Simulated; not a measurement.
# How much does W in Mo(100), 2x2 scatter?

Wanted: the reflection from a plane of defects, W in Mo(100), 2x2, and the resistivity it implies.

Method: plane-wave DFT, PBE, PAW files; ballistic transport by layer matching (Landauer), zero bias; PAW set soft_1, in the first sound run; inputs show where later runs differ.

**1. Set-up**

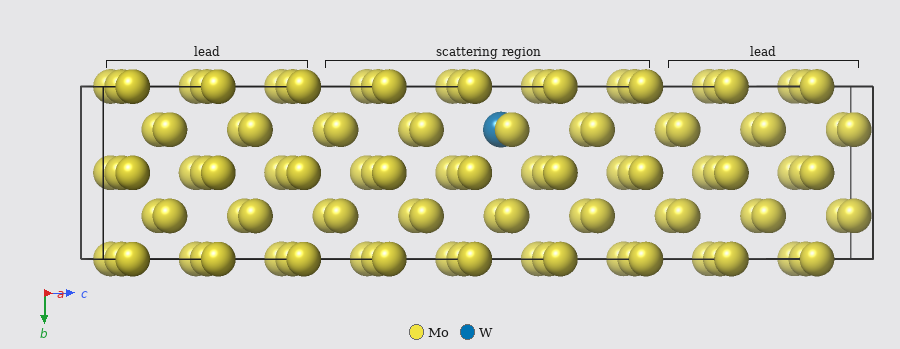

The cell as given, from the side, with the c axis across the page (molybdenum yellow, tungsten blue). Some periodic images of atoms are drawn too.

The cell holds 72 atoms: 71 Mo and 1 W. Its edges and angles: a = 6.294 Å, b = 6.294 Å, c = 28.323 Å, α = 90.0°, β = 90.0°, γ = 90.0°. It derives from Mo. Regions: lead, 40 atoms (40 Mo); scattering region, 32 atoms (31 Mo and 1 W). The structure is stacked along c, and the current runs across the ab planes.

**2. Transmission at ideal sites**

The defect sits in one plane of the supercell, all atoms on ideal sites; the layers about the cell's end are the lead. The mesh across the current, 8×8, is finer than the density's, because channels open and close sharply across the zone. Energies from -0.1 to 0.1 eV in steps of 0.05 eV are too few for the program's thermal sum, so it prints no conductance; for a metal the transmission near the Fermi level serves, at a fraction of the cost.

Contents of input.yaml:

```yaml
crystal:
  lattice:
    - [6.294, 0.0, 0.0]
    - [0.0, 6.294, 0.0]
    - [0.0, 0.0, 28.323]
  atoms:
    - { symbol: Mo, position: [0.0, 0.0, 0.0277777778] }
    - { symbol: Mo, position: [0.0, 0.5, 0.0277777778] }
    - { symbol: Mo, position: [0.5, 0.0, 0.0277777778] }
    - { symbol: Mo, position: [0.5, 0.5, 0.0277777778] }
    - { symbol: Mo, position: [0.25, 0.25, 0.0833333333] }
    - { symbol: Mo, position: [0.25, 0.75, 0.0833333333] }
    - { symbol: Mo, position: [0.75, 0.25, 0.0833333333] }
    - { symbol: Mo, position: [0.75, 0.75, 0.0833333333] }
    - { symbol: Mo, position: [0.0, 0.0, 0.1388888889] }
    - { symbol: Mo, position: [0.0, 0.5, 0.1388888889] }
    - { symbol: Mo, position: [0.5, 0.0, 0.1388888889] }
    - { symbol: Mo, position: [0.5, 0.5, 0.1388888889] }
    - { symbol: Mo, position: [0.25, 0.25, 0.1944444444] }
    - { symbol: Mo, position: [0.25, 0.75, 0.1944444444] }
    - { symbol: Mo, position: [0.75, 0.25, 0.1944444444] }
    - { symbol: Mo, position: [0.75, 0.75, 0.1944444444] }
    - { symbol: Mo, position: [0.0, 0.0, 0.25] }
    - { symbol: Mo, position: [0.0, 0.5, 0.25] }
    - { symbol: Mo, position: [0.5, 0.0, 0.25] }
    - { symbol: Mo, position: [0.5, 0.5, 0.25] }
    - { symbol: Mo, position: [0.25, 0.25, 0.3055555556] }
    - { symbol: Mo, position: [0.25, 0.75, 0.3055555556] }
    - { symbol: Mo, position: [0.75, 0.25, 0.3055555556] }
    - { symbol: Mo, position: [0.75, 0.75, 0.3055555556] }
    - { symbol: Mo, position: [0.0, 0.0, 0.3611111111] }
    - { symbol: Mo, position: [0.0, 0.5, 0.3611111111] }
    - { symbol: Mo, position: [0.5, 0.0, 0.3611111111] }
    - { symbol: Mo, position: [0.5, 0.5, 0.3611111111] }
    - { symbol: Mo, position: [0.25, 0.25, 0.4166666667] }
    - { symbol: Mo, position: [0.25, 0.75, 0.4166666667] }
    - { symbol: Mo, position: [0.75, 0.25, 0.4166666667] }
    - { symbol: Mo, position: [0.75, 0.75, 0.4166666667] }
    - { symbol: Mo, position: [0.0, 0.0, 0.4722222222] }
    - { symbol: Mo, position: [0.0, 0.5, 0.4722222222] }
    - { symbol: Mo, position: [0.5, 0.0, 0.4722222222] }
    - { symbol: Mo, position: [0.5, 0.5, 0.4722222222] }
    - { symbol: W, position: [0.25, 0.25, 0.5277777778] }
    - { symbol: Mo, position: [0.25, 0.75, 0.5277777778] }
    - { symbol: Mo, position: [0.75, 0.25, 0.5277777778] }
    - { symbol: Mo, position: [0.75, 0.75, 0.5277777778] }
    - { symbol: Mo, position: [0.0, 0.0, 0.5833333333] }
    - { symbol: Mo, position: [0.0, 0.5, 0.5833333333] }
    - { symbol: Mo, position: [0.5, 0.0, 0.5833333333] }
    - { symbol: Mo, position: [0.5, 0.5, 0.5833333333] }
    - { symbol: Mo, position: [0.25, 0.25, 0.6388888889] }
    - { symbol: Mo, position: [0.25, 0.75, 0.6388888889] }
    - { symbol: Mo, position: [0.75, 0.25, 0.6388888889] }
    - { symbol: Mo, position: [0.75, 0.75, 0.6388888889] }
    - { symbol: Mo, position: [0.0, 0.0, 0.6944444444] }
    - { symbol: Mo, position: [0.0, 0.5, 0.6944444444] }
    - { symbol: Mo, position: [0.5, 0.0, 0.6944444444] }
    - { symbol: Mo, position: [0.5, 0.5, 0.6944444444] }
    - { symbol: Mo, position: [0.25, 0.25, 0.75] }
    - { symbol: Mo, position: [0.25, 0.75, 0.75] }
    - { symbol: Mo, position: [0.75, 0.25, 0.75] }
    - { symbol: Mo, position: [0.75, 0.75, 0.75] }
    - { symbol: Mo, position: [0.0, 0.0, 0.8055555556] }
    - { symbol: Mo, position: [0.0, 0.5, 0.8055555556] }
    - { symbol: Mo, position: [0.5, 0.0, 0.8055555556] }
    - { symbol: Mo, position: [0.5, 0.5, 0.8055555556] }
    - { symbol: Mo, position: [0.25, 0.25, 0.8611111111] }
    - { symbol: Mo, position: [0.25, 0.75, 0.8611111111] }
    - { symbol: Mo, position: [0.75, 0.25, 0.8611111111] }
    - { symbol: Mo, position: [0.75, 0.75, 0.8611111111] }
    - { symbol: Mo, position: [0.0, 0.0, 0.9166666667] }
    - { symbol: Mo, position: [0.0, 0.5, 0.9166666667] }
    - { symbol: Mo, position: [0.5, 0.0, 0.9166666667] }
    - { symbol: Mo, position: [0.5, 0.5, 0.9166666667] }
    - { symbol: Mo, position: [0.25, 0.25, 0.9722222222] }
    - { symbol: Mo, position: [0.25, 0.75, 0.9722222222] }
    - { symbol: Mo, position: [0.75, 0.25, 0.9722222222] }
    - { symbol: Mo, position: [0.75, 0.75, 0.9722222222] }
kpoints:
  mp_grid: { grid: [4, 4, 1] }
hamiltonian:
  xc: pbe
  pseudopotentials: { kind: paw, paw: { folder: soft_1 } }
scf:
  occupations: { method: fermi_dirac, width: 0.1 }
output:
  transmission: { leads: [[0, 4]], kmesh: [8, 8], e_range: [-0.1, 0.1], de: 0.05 }
  write_potential: true
  write_density: true
  volumetric_format: npy
  elf: true
```

Launch:

```sh
> dft run input.yaml --threads 4 --pin off --max-ram 15360MiB --backend cpu --events-out ev --progress --plain --runs-dir out
```

Numbers of over 12 decimals in the logs are rounded to 6 here.

Output:

```text
Engine: dft, x86_64-unknown-linux-gnu
Pseudopotentials: kind: paw
Pseudopotential: Mo, paw, valence charge 14, recommended cutoff 420 eV (normal), soft_1/Mo.paw
Pseudopotential: W, paw, valence charge 14, recommended cutoff 420 eV (normal), soft_1/W.paw
Functional definition: PBE
  parameter kappa = 0.804
  parameter beta = 0.066725
  exchange = pbe_x(kappa = kappa, mu = beta*pi^2/3)
  correlation = pbe_c(beta = beta)
Crystal: 72 atoms, lattice volume = 1122.000 Å³
Basis set: ecut = 420 eV, 21955 PW (Γ)
Bands: 605, of which v1, the nominal top of the filled ones, is band 504 counted from 1 (503 counted from 0)
Symmetry: 16 space group operations
Space group: P4/mmm (ITA 123), of the structure as read, at distance tolerance 1.0e-4 Å
k-points: 6 of 16
Non-local potential: Mo, projectors of the file, l = 0: 3, l = 1: 2, l = 2: 2, l = 3: 1
Non-local potential: W, projectors of the file, l = 0: 3, l = 1: 2, l = 2: 2, l = 3: 1
PAW form: soft (Blöchl's): semilocal exchange-correlation on the pseudo side does not see the compensation charge
PAW one-centre angular grid: Mo, 590 points (default); XC on 64 Gauss nodes
PAW one-centre angular grid: W, 590 points (default); XC on 64 Gauss nodes
Initial density: superposition of atomic densities (chi_scale 0.1, normalization cell, long waves kept (reshape's long-wave potential 0.60 eV rms))
Initial wavefunctions: pseudopotential atomic-orbital guess
Functional: x = pbe(κ = 0.804, μ = 0.219515), c = pbe(β = 0.066725)
SCF iter   1: F=—  HF=-362317.724143 eV  |F-HF|=—  |Δ(HF+E_count)|=         —  Δρ=1.08e-1  dr2=1.13e3  ethr=3.10e-3  ⟨swp⟩=4.7  Hψ=13672  notcnv=0
preconditioner: auto → Kerker (q_TF=auto, 2.680 Å⁻¹)  [metal: Δε(μ)=0.039 eV  Ē_g=4.618 eV  σ=0.100 eV  W_gap=0.10  n_scr=372 (ndim 8)  ℏωp=23.0 eV  f_vac=0.000  D(μ)=49.12/eV (n_scr^D=388)]
SCF iter   2: F=—  HF=-362281.391714 eV  |F-HF|=—  |Δ(HF+E_count)|=    3.63e1  Δρ=6.10e-2  dr2=5.04e2  ethr=3.10e-3  ⟨swp⟩=2.3  Hψ=7081  notcnv=0
SCF iter   3: F=—  HF=-362266.529662 eV  |F-HF|=—  |Δ(HF+E_count)|=    1.49e1  Δρ=8.66e-3  dr2=3.79e0  ethr=3.10e-3  ⟨swp⟩=3.2  Hψ=11368  notcnv=0
SCF iter   4: F=—  HF=-362266.300160 eV  |F-HF|=—  |Δ(HF+E_count)|=   2.30e-1  Δρ=1.50e-3  dr2=2.17e0  ethr=3.76e-4  ⟨swp⟩=2.5  Hψ=6198  notcnv=0
SCF iter   5: F=—  HF=-362266.286244 eV  |F-HF|=—  |Δ(HF+E_count)|=   1.39e-2  Δρ=6.83e-4  dr2=2.15e-2  ethr=2.15e-4  ⟨swp⟩=1.0  Hψ=3630  notcnv=0
SCF iter   6: F=—  HF=-362266.286249 eV  |F-HF|=—  |Δ(HF+E_count)|=   5.01e-6  Δρ=9.65e-5  dr2=1.51e-3  ethr=2.13e-6  ⟨swp⟩=1.0  Hψ=3630  notcnv=0
SCF iter   7: F=—  HF=-362266.286250 eV  |F-HF|=—  |Δ(HF+E_count)|=   7.26e-7  Δρ=2.15e-5  dr2=5.80e-5  ethr=1.50e-7  ⟨swp⟩=1.0  Hψ=3630  notcnv=0
SCF iter   8: F=—  HF=-362266.286769 eV  |F-HF|=—  |Δ(HF+E_count)|=   5.19e-4  Δρ=4.57e-6  dr2=1.77e-6  ethr=5.75e-9  ⟨swp⟩=1.2  Hψ=3664  notcnv=0
SCF iter   9: F=-362266.286769 eV  HF=-362266.286769 eV  |F-HF|=2.83e-8  |Δ(HF+E_count)|=   2.71e-8  Δρ=6.63e-7  dr2=3.05e-8  ethr=9.92e-12  ⟨swp⟩=8.0  Hψ=9793  notcnv=0
SCF 1 converged in 9 iterations: F = -362266.286769 eV  dr2 = 3.05e-8
  greatest PAW one-centre occupation: 0.999 electrons in one spin orbital (limit 2), on the W atom at site 36 (counted from 0), in its partial waves of l = 0
transmission: 86 of 840 steps passed
transmission: 168 of 840 steps passed
[...]
transmission: 840 of 840 steps passed
SCF converged after 9 iterations
Free energy (F): -362266.286769 eV
Harris-Foulkes:  -362266.286769 eV  (|F-HF|=2.83e-8)
Internal energy: -362264.655325 eV  (E = F + TS)
E sigma→0 (E₀):  -362265.471047 eV
Entropy (-TS):   -1.631444 eV (-22.659 meV/atom)
Fermi energy:    21.134308 eV
--- Per-component energies (eV) ---
  E_band       = -3927.371598
  E_kinetic    = 30422.218028
  E_local      = -55050.102990  (includes V_loc(G=0)·N_el)
  E_nonlocal   = 10485.007996
  E_hartree    = 18786.716419
  E_xc         = -12796.536873
  E_vxc        = -15853.046955  (∫ρ·V_xc dr)
  E_paw        = -236615.836185  (= ΣΔE_a)
  E_vpaw       = -11504.892106  (= ΣTr[D̂ρ^β])
  E_aug_tail   = 0.003482  (compensation charges beyond the density's cutoff)
  E_ewald      = -117496.125201
  E_smearing   = -1.631444  (= −TS)
  E_closure    = 0.000000  (closes the sum)
  Σ components = -362266.286769   (vs F -362266.286769, Δ=0.00e0)
--- Band table (eV; the first three rows and the last of 6) ---
  k-point 0: bands = [... 500 lower, 20.9777, 20.9840, 20.9840, 20.9853, 20.9861, 20.9900, 21.0000, 21.0000, ... 97 higher]
  k-point 1: bands = [... 500 lower, 21.0780, 21.0836, 21.1273, 21.1761, 21.1827, 21.1840, 21.1882, 21.1915, ... 97 higher]
  k-point 2: bands = [... 500 lower, 21.0476, 21.0483, 21.0556, 21.0603, 21.2589, 21.2661, 21.3488, 21.3534, ... 97 higher]
  k-point 5: bands = [... 500 lower, 20.3951, 20.4001, 20.4063, 20.4063, 21.4785, 21.4860, 21.4860, 21.5043, ... 97 higher]
--- Transmission ---
  basis      : 349 plane waves across, 56 finite elements along
  points     : 15, standing for a mesh of 8 x 8
  energies   : 5 from -0.100000 to 0.100000 eV about the Fermi level, 0.050000 eV apart; the leads are filled to 0.000000 eV, and channels, transmission and decay are at 0.000000 eV
  crystal 0  : Mo4, at the sites [0, 4], period 1.5735 Å, over 26.75 Å; its Hamiltonian steps by up to 0.2 meV
    offset         : up to 0.0000 Å between an atom of the period and one for which it stands
    channels       : 6.593750e0 a spin
    conductance    : none, the energies end too early or step too widely for 300 K: set another output.transmission.e_range or a lower de, or, where they end at an eighth of basis.ecutwfc, a higher one
    slowest decay  : 0.0391 /Å at (0.5000, 0.3750)
  junction   : crystal 0 to crystal 0, 0.88 to 27.63 Å
    transmission   : 6.552161e0 a spin
    conductance    : none, the energies end too early or step too widely for 300 K: set another output.transmission.e_range or a lower de, or, where they end at an eighth of basis.ecutwfc, a higher one
```

Run time: 4.5 min. Hardware: 4 threads of Intel Xeon Platinum 8375C at 2.90GHz (Ice Lake), shared host; peak memory 11 GiB; 16 min of CPU time.

Reading the cycles: dr2 is the Hartree energy of the density residual (eV), the measure of convergence; HF is the Harris–Foulkes estimate of the energy, which meets the free energy F at convergence.

This step gave:

```
free energy                                    : -362266.2868 eV
energy at zero smearing                        : -362265.4710 eV
Fermi energy                                   : 21.13 eV
cell area                                      : 39.61 Å²
transmission per spin nearest the Fermi level  : 6.552
open channels per spin nearest the Fermi level : 6.594
step of the lead's potential                   : 0.2 meV
```

Per spin. Transmission, zone mean against energy, zero at the Fermi level:

```csv
energy (eV),"transmission, zone mean"
-0.1000,6.71
-0.0500,6.60
0.0000,6.55
0.0500,6.49
0.1000,6.80
```

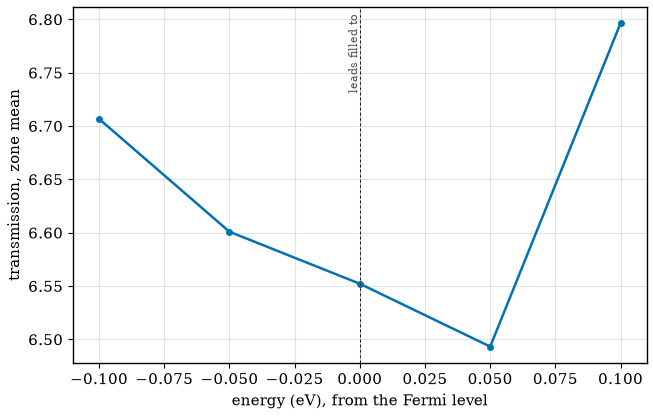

Transmission, zone mean, plotted against energy.

Per spin. The open channels, zone mean, lead by energy, zero at the Fermi level:

```csv
energy (eV),"open channels, zone mean, lead"
-0.1000,6.78
-0.0500,6.66
0.0000,6.59
0.0500,6.53
0.1000,6.84
```

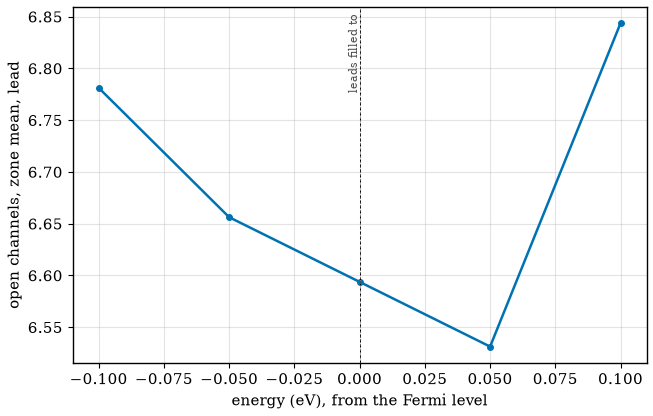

Open channels, zone mean, lead against energy.

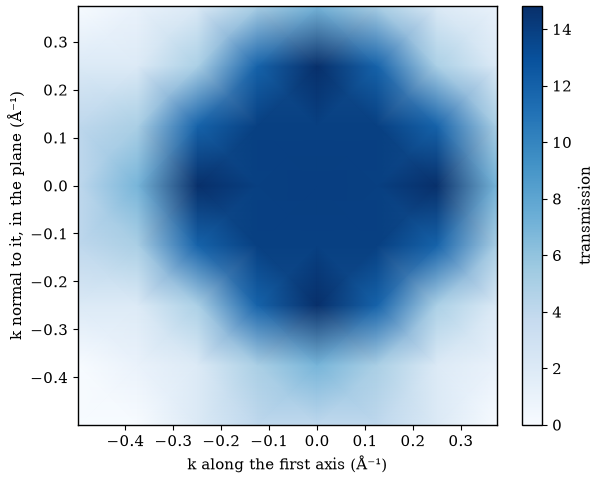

Transmission over k1 and k2. At 0.0000 eV from the Fermi level.

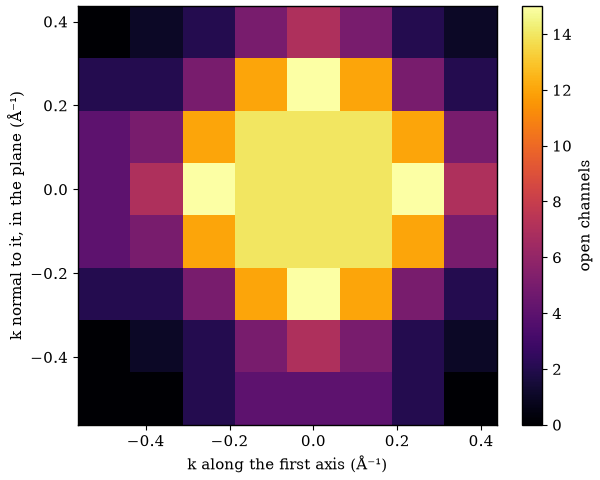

Open channels over k1 and k2. At 0.0000 eV from the Fermi level.

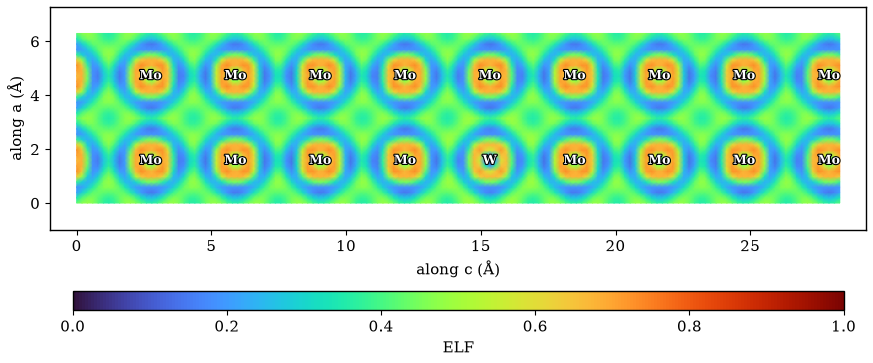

ELF in the ca plane at fractional y = 0.250, with atoms of Mo and W within 0.2 Å of it. It is the smooth field of the valence electrons, not physical close to the nuclei.

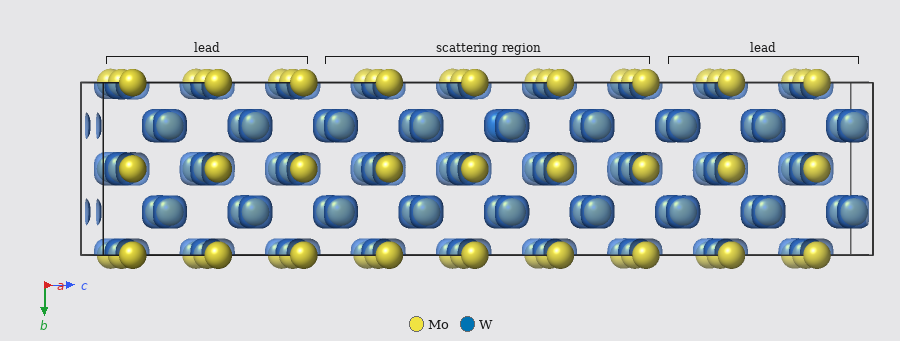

Surface of ELF = 0.66.

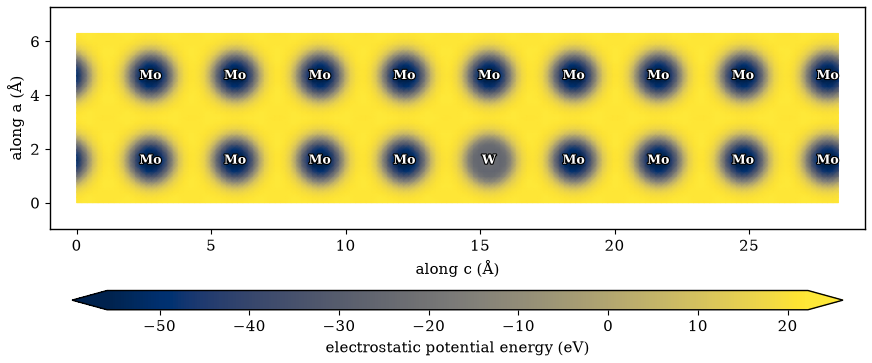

Electrostatic potential energy in the ca plane at fractional y = 0.250, with atoms of Mo and W within 0.2 Å of it. With pseudopotentials it is smooth inside the atoms' cores, unlike the true potential.

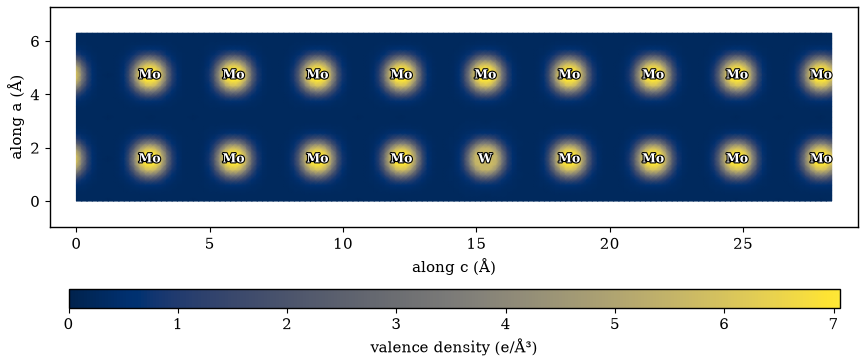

Valence density in the ca plane at fractional y = 0.250, with atoms of Mo and W within 0.2 Å of it. It is the smooth field of the valence electrons, not physical close to the nuclei.

Over the solved energies the transmission per spin lies between 6.49 and 6.80, out of 6.68 channels of the lead on average (up to 6.84).

**3. Resistance at ideal sites**

This step: plane-wave DFT, PBE, PAW files; ballistic transport by layer matching (Landauer), zero bias; area resistance of the defect plane and resistivity an atomic per cent; PAW set soft_1.

Numbers from this step:

```
area resistance                                                                                 : 0.005326 fΩ m²
T over the leads' mean channel count                                                            : 0.9932
resistivity per at.% scaled from this dense plane, with the factor 3/4 for isotropic scattering : 0.1015 µΩ cm
```

Averaged over the energies near the Fermi level, 99.3 % of the channels pass, which makes 0.00533 fΩ m².

By hand, with T and the leads' channels N averaged over the energies near the Fermi level: RA = A (h/2e²)(1/T − 1/N) = 39.61×10⁻²⁰ m² × 12 906 Ω × (1/6.549 − 1/6.594) = 0.00533 fΩ m². Per atomic per cent: RA × A / V_atom × 0.01 × 3/4 = 0.102 µΩ cm, with the host's V_atom = 15.58 Å³.

[end of part 1 of 2]

[Logs are printed without paths, hosts, clocks, repeated set-up lines and the standing remarks that a program may print on its own settings, such as how far it seeks lower states.]

[Hosts, paths, dates, database ids (printed as entryN), source tags and the programs' standing remarks are cut or masked in the printed files.]
